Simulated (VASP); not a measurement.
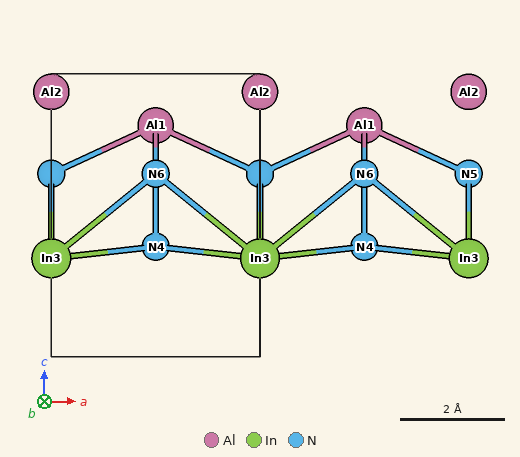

Crystalline Al2InN3 (a generated structure, set up in P4mm), before the relaxation. Style: ball-and-stick. Shown: the cell of the calculation, repeated 2 × 1 × 1 with one cell outlined, along the b axis.

The run lets cell and atoms move.

Theory: VASP 6.6.1, Kohn-Sham DFT of a periodic cell, PBE, VASP PAW PBE potentials, recommended.

Input
```
ALGO = Fast
EDIFF = 1E-4
EDIFFG = -0.08
ENCUT = 520
GGA = PE
IBRION = 2
ISIF = 3
ISMEAR = 0
LASPH = True
LCHARG = False
LREAL = False
LWAVE = False
NELM = 60
NSW = 24
PREC = Normal
SIGMA = 0.15
```

Command:
```bash
cat potpaw_PBE.64/Al/POTCAR potpaw_PBE.64/In_d/POTCAR potpaw_PBE.64/N/POTCAR > POTCAR
mpirun -np 1 vasp_std > vasp.out
```

The structure:
```
Al In N
1.0
     4.01702    0.00000    0.00000
     0.00000    4.01702    0.00000
     0.00000    0.00000    5.44877
Al In N
2 1 3
Direct
  0.50000 0.50000 0.81684
  0.00000 0.00000 0.93568
  0.00000 0.00000 0.34737
  0.50000 0.50000 0.38856
  0.00000 0.50000 0.64643
  0.50000 0.00000 0.64643
```

> Where does the relaxation end?

Over 20 geometry steps the energy falls by 8.693 eV per cell of the calculation. Largest force component: 7.1 eV/Å at the start, 0.064 eV/Å at the end. The pressure goes from −9.78 to −0.14 GPa. The largest move relative to the cell is that of Al1, 0.90 Å along −c. Largest moves by element: Al 0.90 Å, N 0.87 Å, In 0.15 Å. The drawn cell changes as follows: a = b 4.017 → 3.642 Å (−9.3 %), c 5.449 → 6.387 Å (+17.2 %); the volume changes by −3.6 %. Among the contacts that change: In3–N5 2.586 → 3.444 Å, Al2–In3 2.243 → 3.057 Å, Al2–N5 2.553 → 1.866 Å, Al1–N4 2.334 → 1.941 Å. New near contacts form: Al2–N5 (2.55 → 1.87 Å), Al2–N6 (2.55 → 1.87 Å). Near contacts open: In3–N5 (2.59 → 3.44 Å), In3–N6 (2.59 → 3.44 Å). Among the angles between lasting bonds that change: N4–Al1–N5 65.2° → 110.4°, N5–Al1–N5 130.4° → 139.1°, Al1–N5–Al1 130.4° → 139.1°. The space group stays P4mm (No. 99).

After the run, drawn alike:

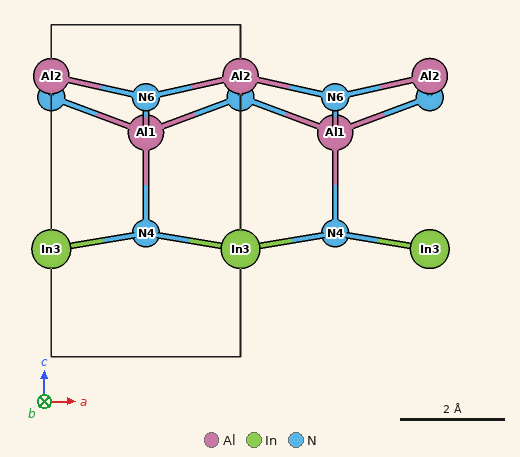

The PBE cell relaxation behind this (6 atoms in its input) took 2.8 min (wall time) on one MPI rank of Intel Xeon Platinum 8259CL (Skylake/Cascade Lake). The host was shared with other jobs.
